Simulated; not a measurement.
# NiAl/LiH/NiAl under bias

Wanted: I(V) for NiAl/LiH/NiAl. Both electrodes are NiAl B2(001); the barrier is LiH rock salt(001) (non-polar). In the first transport cell, after relaxation, the nearest pair of electrode and barrier is Ni–Li at 3.10 Å, along the normal, at the lower face and Ni–Li at 3.10 Å, along the normal, at the upper one. All share a net of side 2.863 Å, which strains the lower electrode by -0.9 % and the barrier by +1.0 %, against typed lattice constants near PBE's. The first steps treat the bulk electrodes alone.

Method: PBE DFT, plane waves, PAW files, in the first sound run; inputs show where later runs differ.

**1. Starting point**

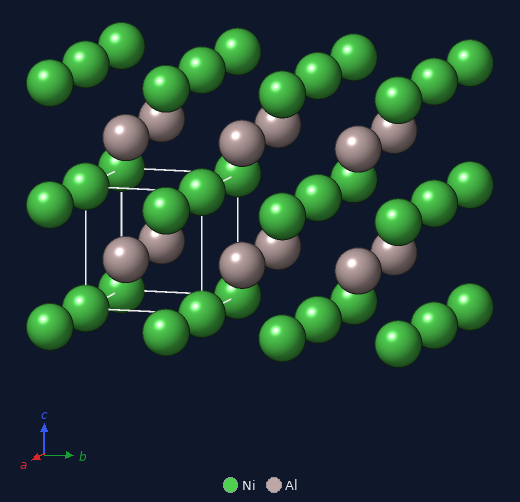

The starting structure, seen slightly off an axis (nickel green, aluminium light grey). 2×3×2 cells are drawn. Some periodic images of atoms are drawn too.

Coordinates:

```cif
data_structure
_symmetry_space_group_name_H-M 'P 1'
_symmetry_Int_Tables_number 1
_cell_length_a 2.8630
_cell_length_b 2.8630
_cell_length_c 2.9089
_cell_angle_alpha 90.000
_cell_angle_beta 90.000
_cell_angle_gamma 90.000
_cell_volume 23.84
loop_
_atom_site_label
_atom_site_type_symbol
_atom_site_fract_x
_atom_site_fract_y
_atom_site_fract_z
_atom_site_occupancy
Ni1 Ni 0.00000 0.00000 0.00000 1
Al2 Al 0.50000 0.50000 0.50000 1
```

**2. The strained electrode**

The electrode is held to the junction's net and relaxed along the normal; its spacing is used for the ideal lead layers.

The input, input.yaml:

```yaml
crystal:
  lattice:
    - [2.863, 0.0, 0.0]
    - [0.0, 2.863, 0.0]
    - [0.0, 0.0, 2.9089]
  atoms:
    - { symbol: Ni, position: [0.0, 0.0, 0.0] }
    - { symbol: Al, position: [0.5, 0.5, 0.5] }
kpoints:
  mp_grid: { grid: [12, 12, 11] }
scf:
  occupations: { method: fermi_dirac, width: 0.1 }
  max_iter: 150
hamiltonian:
  xc: pbe
relax:
  f_tol: 0.01
  max_steps: 40
  cell: { fix: [a, b, angles] }
```

Run with:

```
$ dft run input.yaml --threads 4 --pin off --max-ram 16384MiB --backend cpu --events-out ev --progress --plain --runs-dir out
```

Numbers of over 12 decimals in the logs are rounded to 6 here.

The log of the run:

```text
Engine: dft, aarch64-unknown-linux-gnu
Pseudopotentials: kind: paw
Pseudopotential: Ni, paw, valence charge 18, recommended cutoff 420 eV (normal), Ni.paw
Pseudopotential: Al, paw, valence charge 3, recommended cutoff 420 eV (normal), Al.paw
Functional definition: PBE
  parameter kappa = 0.804
  parameter beta = 0.066725
  exchange = pbe_x(kappa = kappa, mu = beta*pi^2/3)
  correlation = pbe_c(beta = beta)
Crystal: 2 atoms, lattice volume = 23.844 Å³
Basis set: ecut = 420 eV, 461 PW (Γ), exchange–correlation on 40×40×40 points (8 copies of the dense FFT grid, shifted against one another)
Bands: 15, of which v1, the nominal top of the filled ones, is band 11 counted from 1 (10 counted from 0)
Symmetry: 16 space group operations
Space group: P4/mmm (ITA 123), of the structure as read, at distance tolerance 2.9e-5 Å
k-points: 168 of 1584
Non-local potential: Ni, projectors of the file, l = 0: 3, l = 1: 2, l = 2: 3, l = 3: 1
Non-local potential: Al, projectors of the file, l = 0: 2, l = 1: 2, l = 2: 1
PAW form: soft (Blöchl's): semilocal exchange-correlation on the pseudo side does not see the compensation charge
PAW one-centre angular grid: Ni, 590 points (default); XC on 64 Gauss nodes
PAW one-centre angular grid: Al, 110 points (default); XC on 64 Gauss nodes
Initial density: superposition of atomic densities (neutral atoms: chi_scale 0, normalization atom), corrected by the library's trained network
Initial wavefunctions: pseudopotential atomic-orbital guess
Functional: x = pbe(κ = 0.804, μ = 0.219515), c = pbe(β = 0.066725)
SCF iter   1: F=—  HF=-6378.540942 eV  |F-HF|=—  |Δ(HF+E_count)|=         —  Δρ=2.75e-3  dr2=1.04e-3  ethr=1.77e-3  ⟨swp⟩=4.8  Hψ=11454  notcnv=0
preconditioner: auto → none  [metal: Δε(μ)=0.037 eV  Ē_g=9.661 eV  σ=0.100 eV  W_gap=0.09  n_scr=6 (ndim 8)  ℏωp=27.4 eV  f_vac=0.000  D(μ)=0.79/eV (n_scr^D=6)  sad-step TF]
SCF iter   2: F=—  HF=-6378.540930 eV  |F-HF|=—  |Δ(HF+E_count)|=   1.14e-5  Δρ=1.53e-3  dr2=3.92e-4  ethr=4.93e-6  ⟨swp⟩=2.4  Hψ=4966  notcnv=0
SCF iter   3: F=—  HF=-6378.540909 eV  |F-HF|=—  |Δ(HF+E_count)|=   2.09e-5  Δρ=1.38e-4  dr2=3.36e-6  ethr=1.87e-6  ⟨swp⟩=1.0  Hψ=2518  notcnv=0
SCF iter   4: F=—  HF=-6378.540983 eV  |F-HF|=—  |Δ(HF+E_count)|=   7.41e-5  Δρ=4.84e-5  dr2=2.35e-7  ethr=1.60e-8  ⟨swp⟩=2.1  Hψ=3727  notcnv=0
iter 5 did not close the SCF: its close was put off for the readings that it lacked (scf_convergence_deferred on its scf_iter line)
SCF iter   5: F=-6378.540983 eV  HF=-6378.540983 eV  |F-HF|=4.54e-9  |Δ(HF+E_count)|=   8.27e-9  Δρ=9.26e-6  dr2=4.79e-9  ethr=1.12e-9  ⟨swp⟩=2.5  Hψ=4095  notcnv=0
SCF iter   6: F=-6378.540983 eV  HF=-6378.540983 eV  |F-HF|=1.88e-10  |Δ(HF+E_count)|=  4.10e-10  Δρ=1.92e-6  dr2=2.42e-10  ethr=2.28e-11  ⟨swp⟩=1.9  Hψ=7947  notcnv=0
SCF 1 converged in 6 iterations: F = -6378.540983 eV  dr2 = 2.42e-10
  greatest PAW one-centre occupation: 1.001 electrons in one spin orbital (limit 2), on the Ni atom at site 0 (counted from 0), in its partial waves of l = 1
relax step   1: F+E_penalty+E_count = -6378.54098340 eV  Δ(F+E_penalty+E_count) = +0.000e0 eV  max|allowed force component| = 1.233e-31 eV/Å  Δτ_max = 0.0000 Å  P = +2.615 GPa  Ω = 23.844 Å³  fix = [a, b, alpha, beta, gamma]  reactions: a +2.835, b +2.835 GPa  (6 SCF iters, dr2 threshold 1.00e-7 eV, accepted)
Crystal: 2 atoms, lattice volume = 23.969 Å³
Initial density: handed on by an earlier stage of this run
Initial wavefunctions: those handed on with the density
iter 1 solved again at ethr=2.66e-7 eV; its pass at ethr=3.10e-3 eV (dr2=5.59e-5 eV) is discarded
SCF iter   1: F=—  HF=-6378.542141 eV  |F-HF|=—  |Δ(HF+E_count)|=         —  Δρ=6.79e-4  dr2=5.44e-5  ethr=2.66e-7  ⟨swp⟩=2.6  Hψ=15271  notcnv=0
preconditioner: auto → none  [metal: Δε(μ)=0.035 eV  Ē_g=9.630 eV  σ=0.100 eV  W_gap=0.09  n_scr=6 (ndim 8)  ℏωp=27.3 eV  f_vac=0.000  D(μ)=0.77/eV (n_scr^D=6)]
SCF iter   2: F=—  HF=-6378.542190 eV  |F-HF|=—  |Δ(HF+E_count)|=   4.94e-5  Δρ=2.07e-4  dr2=2.97e-6  ethr=2.59e-7  ⟨swp⟩=1.5  Hψ=2882  notcnv=0
SCF iter   3: F=—  HF=-6378.542188 eV  |F-HF|=—  |Δ(HF+E_count)|=   1.96e-6  Δρ=5.97e-5  dr2=3.29e-7  ethr=1.41e-8  ⟨swp⟩=2.2  Hψ=3977  notcnv=0
iter 4 did not close the SCF: its close was put off for the readings that it lacked (scf_convergence_deferred on its scf_iter line)
SCF iter   4: F=-6378.542188 eV  HF=-6378.542188 eV  |F-HF|=6.53e-9  |Δ(HF+E_count)|=   1.09e-7  Δρ=8.80e-6  dr2=1.08e-8  ethr=1.57e-9  ⟨swp⟩=2.6  Hψ=4135  notcnv=0
iter 5 did not close the SCF: its close was put off for the readings that it lacked (scf_convergence_deferred on its scf_iter line)
SCF iter   5: F=-6378.542188 eV  HF=-6378.542188 eV  |F-HF|=1.09e-11  |Δ(HF+E_count)|=   1.16e-9  Δρ=6.43e-7  dr2=3.36e-11  ethr=5.12e-11  ⟨swp⟩=1.0  Hψ=2543  notcnv=0
SCF iter   6: F=-6378.542188 eV  HF=-6378.542188 eV  |F-HF|=9.09e-13  |Δ(HF+E_count)|=  1.82e-12  Δρ=1.08e-7  dr2=3.10e-12  ethr=1.00e-12  ⟨swp⟩=1.8  Hψ=5969  notcnv=0
SCF 2 converged in 6 iterations: F = -6378.542188 eV  dr2 = 3.10e-12
relax step   2: F+E_penalty+E_count = -6378.54218831 eV  Δ(F+E_penalty+E_count) = -1.205e-3 eV  max|allowed force component| = 2.958e-31 eV/Å  Δτ_max = 0.0000 Å  P = +1.730 GPa  Ω = 23.969 Å³  energy of the carried Pulay correction = -4.936e-5 eV  fix = [a, b, alpha, beta, gamma]  reactions: a +2.078, b +2.078 GPa  (6 SCF iters, dr2 threshold 2.00e-7 eV, accepted)
Crystal: 2 atoms, lattice volume = 24.083 Å³
iter 1 solved again at ethr=2.16e-7 eV; its pass at ethr=3.10e-3 eV (dr2=4.53e-5 eV) is discarded
SCF iter   1: F=—  HF=-6378.542475 eV  |F-HF|=—  |Δ(HF+E_count)|=         —  Δρ=5.90e-4  dr2=4.10e-5  ethr=2.16e-7  ⟨swp⟩=2.9  Hψ=15579  notcnv=0
preconditioner: auto → none  [metal: Δε(μ)=0.028 eV  Ē_g=9.589 eV  σ=0.100 eV  W_gap=0.07  n_scr=6 (ndim 8)  ℏωp=27.3 eV  f_vac=0.000  D(μ)=0.77/eV (n_scr^D=6)]
SCF iter   2: F=—  HF=-6378.542521 eV  |F-HF|=—  |Δ(HF+E_count)|=   4.60e-5  Δρ=1.82e-4  dr2=2.32e-6  ethr=1.95e-7  ⟨swp⟩=1.5  Hψ=2931  notcnv=0
SCF iter   3: F=—  HF=-6378.542520 eV  |F-HF|=—  |Δ(HF+E_count)|=   1.54e-6  Δρ=4.90e-5  dr2=2.13e-7  ethr=1.11e-8  ⟨swp⟩=2.0  Hψ=3753  notcnv=0
iter 4 did not close the SCF: its close was put off for the readings that it lacked (scf_convergence_deferred on its scf_iter line)
SCF iter   4: F=-6378.542520 eV  HF=-6378.542520 eV  |F-HF|=5.22e-9  |Δ(HF+E_count)|=   7.73e-8  Δρ=7.76e-6  dr2=8.30e-9  ethr=1.01e-9  ⟨swp⟩=2.7  Hψ=4265  notcnv=0
iter 5 did not close the SCF: its close was put off for the readings that it lacked (scf_convergence_deferred on its scf_iter line)
SCF iter   5: F=-6378.542520 eV  HF=-6378.542520 eV  |F-HF|=5.46e-12  |Δ(HF+E_count)|=  4.87e-10  Δρ=5.54e-7  dr2=2.18e-11  ethr=3.95e-11  ⟨swp⟩=1.0  Hψ=2576  notcnv=0
SCF iter   6: F=-6378.542520 eV  HF=-6378.542520 eV  |F-HF|=1.82e-12  |Δ(HF+E_count)|=  1.82e-12  Δρ=1.14e-7  dr2=2.92e-12  ethr=1.00e-12  ⟨swp⟩=1.9  Hψ=5907  notcnv=0
SCF 3 converged in 6 iterations: F = -6378.542520 eV  dr2 = 2.92e-12
relax step   3: F+E_penalty+E_count = -6378.54251987 eV  Δ(F+E_penalty+E_count) = -3.316e-4 eV  max|allowed force component| = 2.404e-31 eV/Å  Δτ_max = 0.0000 Å  P = +0.951 GPa  Ω = 24.083 Å³  energy of the carried Pulay correction = -9.384e-5 eV  fix = [a, b, alpha, beta, gamma]  reactions: a +1.411, b +1.411 GPa  (6 SCF iters, dr2 threshold 2.00e-7 eV, accepted)
Initial wavefunctions: pseudopotential atomic-orbital guess (no wavefunctions were taken with the density)
iter 1 solved again at ethr=5.64e-9 eV; its pass at ethr=3.10e-3 eV (dr2=1.18e-6 eV) is discarded
SCF iter   1: F=—  HF=-6378.542541 eV  |F-HF|=—  |Δ(HF+E_count)|=         —  Δρ=1.93e-4  dr2=2.06e-7  ethr=5.64e-9  ⟨swp⟩=3.1  Hψ=19332  notcnv=0
preconditioner: auto → none  [metal: Δε(μ)=0.028 eV  Ē_g=9.588 eV  σ=0.100 eV  W_gap=0.07  n_scr=6 (ndim 8)  ℏωp=27.3 eV  f_vac=0.000  D(μ)=0.77/eV (n_scr^D=6)]
SCF iter   2: F=—  HF=-6378.542610 eV  |F-HF|=—  |Δ(HF+E_count)|=   6.83e-5  Δρ=9.67e-5  dr2=5.51e-8  ethr=9.81e-10  ⟨swp⟩=2.0  Hψ=3418  notcnv=0
SCF iter   3: F=—  HF=-6378.542614 eV  |F-HF|=—  |Δ(HF+E_count)|=   4.06e-6  Δρ=1.40e-5  dr2=3.38e-9  ethr=2.63e-10  ⟨swp⟩=1.0  Hψ=2520  notcnv=0
SCF iter   4: F=—  HF=-6378.542614 eV  |F-HF|=—  |Δ(HF+E_count)|=   7.80e-8  Δρ=5.58e-7  dr2=7.59e-11  ethr=1.61e-11  ⟨swp⟩=2.5  Hψ=3916  notcnv=0
SCF iter   5: F=—  HF=-6378.542614 eV  |F-HF|=—  |Δ(HF+E_count)|=  7.28e-12  Δρ=4.48e-7  dr2=3.29e-11  ethr=1.00e-12  ⟨swp⟩=1.2  Hψ=2729  notcnv=0
SCF iter   6: F=-6378.542614 eV  HF=-6378.542614 eV  |F-HF|=1.82e-12  |Δ(HF+E_count)|=  9.09e-12  Δρ=4.58e-8  dr2=4.24e-13  ethr=1.00e-12  ⟨swp⟩=4.4  Hψ=8738  notcnv=0
SCF 4 converged in 6 iterations: F = -6378.542614 eV  dr2 = 4.24e-13
relax step   4: F+E_penalty+E_count = -6378.54261382 eV  Δ(F+E_penalty+E_count) = -9.395e-5 eV  max|allowed force component| = 1.972e-31 eV/Å  Δτ_max = 0.0000 Å  P = +0.954 GPa  Ω = 24.083 Å³  fix = [a, b, alpha, beta, gamma]  reactions: a +1.412, b +1.412 GPa  stress off target by 3.80e-2 GPa on what of the cell is left free  SCF on the basis re-selected at this cell (its energy is not comparable with the rows above)  (6 SCF iters)
basis re-selected at this cell: Δ(F+E_penalty+E_count) = -9.395e-5 eV, ΔP = +0.003 GPa vs the last step (what re-selecting the basis moved, of the pressure what is left beyond the Pulay correction that the steps carried, after the strain that the cell walked since its last selection, with what the two solves' SCF thresholds leave and, on support functions, any second-order correction that the steps lacked; it is no m [...]
SCF converged after 6 iterations
Free energy (F): -6378.542614 eV
Harris-Foulkes:  -6378.542614 eV  (|F-HF|=1.82e-12)
Internal energy: -6378.516032 eV  (E = F + TS)
E sigma→0 (E₀):  -6378.529323 eV
Entropy (-TS):   -0.026582 eV (-13.291 meV/atom)
Fermi energy:    13.876937 eV
--- Per-component energies (eV) ---
  E_band       = -338.425263
  E_kinetic    = 310.760270
  E_local      = -4457.203925  (includes V_loc(G=0)·N_el)
  E_nonlocal   = 647.694271
  E_hartree    = 1917.892471
  E_xc         = -126.168695
  E_vxc        = -140.484388  (∫ρ·V_xc dr)
  E_paw        = -2100.329054  (= ΣΔE_a)
  E_vpaw       = -534.976949  (= ΣTr[D̂ρ^β])
  E_aug_tail   = 0.000468  (compensation charges beyond the density's cutoff)
  E_ewald      = -2571.161837
  E_smearing   = -0.026582  (= −TS)
  E_closure    = 0.000000  (closes the sum)
  Σ components = -6378.542614   (vs F -6378.542614, Δ=0.00e0)
--- Forces (eV/Å), atoms counted from 1 ---
  atom   1  Ni    -0.00000000     0.00000000     0.00000000
  atom   2  Al     0.00000000     0.00000000     0.00000000
  max |Σ_I F_I| component: 3.94e-31 eV/Å
--- Stress (GPa, compression-positive) ---
        1.411553       0.000000       0.000000
        0.000000       1.411553       0.000000
        0.000000       0.000000       0.038019
  P = ⅓ Tr σ = 0.9537 GPa (9.537 kbar)
--- Relaxed structure (3 steps of the walk, 3 accepted, 1 SCFs on fresh bases) ---
  F+E_penalty+E_count = -6378.54261382 eV   max|allowed force component| = 1.972e-31 eV/Å   (the final SCF, on the basis selected at the relaxed cell)
  cell:  # Å, volume = 24.0828 Å³
    - [2.863, 0.0, 0.0]
    - [0.0, 2.863, 0.0]
    - [0.0, 0.0, 2.938084]
  atoms:
    - { symbol: Ni, position: [0, 0, 0.0] }
    - { symbol: Al, position: [0.5, 0.5, 0.5] }
```

The job ended after 3.3 s (4 threads of Arm Neoverse V1, shared host; peak memory 0.36 GiB; 12 s of CPU time).

This run has no spin polarisation, although Ni can carry a moment.

Step by step:

| step | energy less that of the first step (eV) | largest force component (eV/Å) | pressure (GPa) | volume (Å³) |
| --- | --- | --- | --- | --- |
| 1 | 0.0000 | 0.0000 | 2.61 | 23.84 |
| 2 | -0.0012 | 0.0000 | 1.73 | 23.97 |
| 3 | -0.0015 | 0.0000 | 0.95 | 24.08 |
| 4* | -0.0016 | 0.0000 | 0.95 | 24.08 |

Relaxation steps marked * repeat the geometry before them on a plane-wave basis chosen anew for their cell, so energy and pressure can jump there.

The run keeps the 16 symmetry operations that it works with, so distortions that break them were not tested.

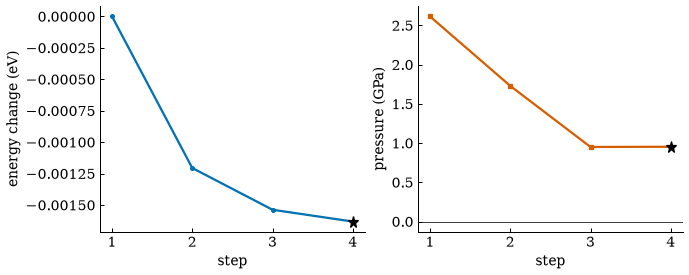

Energy and pressure along the relaxation. Stars mark steps on a basis chosen anew.

| conventional cell, symmetrised | before | after | change |
| --- | --- | --- | --- |
| a (Å) | 2.863 | 2.863 | +0.0 % |
| b (Å) | 2.863 | 2.863 | +0.0 % |
| c (Å) | 2.909 | 2.938 | +1.0 % |
| volume (Å³/atom) | 11.92 | 12.04 | +1.0 % |

The relaxed structure:

```xyz
2
Lattice="2.8630 0.0000 0.0000 0.0000 2.8630 0.0000 0.0000 0.0000 2.9381" Properties=species:S:1:pos:R:3 pbc="T T T"
Ni    0.0000    0.0000    0.0000
Al    1.4315    1.4315    1.4690
```

This step gave:

| Quantity | Value |
| --- | --- |
| free energy | -6378.5426 eV |
| Fermi energy | 13.88 eV |
| pressure | 0.9537 GPa |

(Part 1 of 5 ends here.)

[Logs are printed without paths, hosts, clocks, repeated set-up lines and the standing remarks that a program may print on its own settings, such as how far it seeks lower states.]

[Hosts, paths, dates, database ids (printed as entryN), source tags and the programs' standing remarks are cut or masked in the printed files.]
